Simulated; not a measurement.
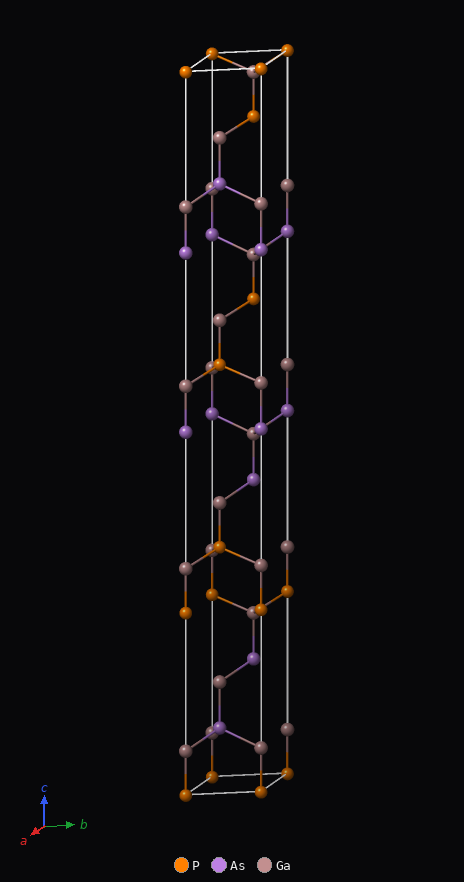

The figure gives a ball-and-stick picture of the atoms, viewed slightly off an axis. The parallelepiped is the conventional unit cell.

Ga₂AsP, space group R3m (No. 160), a = 3.931 Å, b = 3.931 Å, c = 38.499 Å, α = 90.00°, β = 90.00°, γ = 120.00°. The initial geometry was a structure type filled with these elements by a generator (whether the compound takes this form wasn't checked). Earlier steps of the study, as a rule a relaxation of our own, may have changed the cell and positions, so they can lie some per cent off the listed ones. An electronic-structure calculation with the program was run on it.

This one geometry was computed with an electronic-structure code (DFT, plane waves, PAW) at five levels of theory: HSE06, PBE, PBE0, PBE with spin-orbit coupling and r2SCAN. It was relaxed beforehand with r2SCAN.

Which level gives the highest pressure at this volume, and what does that say about its equilibrium volume?

Answer. Highest: PBE (2.6 GPa) and PBE with spin-orbit coupling (2.6 GPa), which points to the largest equilibrium volume. Lowest, with the smallest volume: r2SCAN (0.0 GPa). Levels within 0.5 GPa of each other can't be told apart.

How does the band gap change with the level of theory?

Answer. PBE with spin-orbit coupling: a gap of 0.89 eV, direct; PBE: a gap of 0.99 eV, direct; r2SCAN: a gap of 1.45 eV, direct; HSE06: a gap of 1.90 eV, direct; PBE0: a gap of 2.55 eV, direct.

Collect the results in a table.

Answer.
| level | cutoff (eV) | k-mesh of the run's cell | gap (eV) | pressure (GPa) |
| --- | --- | --- | --- | --- |
| HSE06 | 420 | 4×4×4 | 1.90 | 0.8 |
| PBE | 420 | 8×8×8 | 0.99 | 2.6 |
| PBE0 | 420 | 4×4×4 | 2.55 | 0.6 |
| PBE with spin-orbit coupling | 420 | 8×8×8 | 0.89 | 2.6 |
| r2SCAN | 500 | 8×8×8 | 1.45 | 0.0 |

Gaps are taken on the k-mesh or band path of each run.

Time and hardware: 5 timed runs behind this (inputs of 8 atoms) needed 24 s to 4.3 min of wall time each (median 2.6 min), on 4 threads of Arm Neoverse V1. Of these: PBE band structure, 24 s; r2SCAN single point, 36 s; PBE0 single point, 4.2 min; HSE06 single point, 4.3 min. Launch command: `dft run input.yaml --threads 4 --pin off --max-ram 6451MiB --backend cpu --events-out ev --progress --plain --runs-dir out`. This isn't a like-for-like benchmark. The hosts were shared, so the times are rough. The program was a development build.
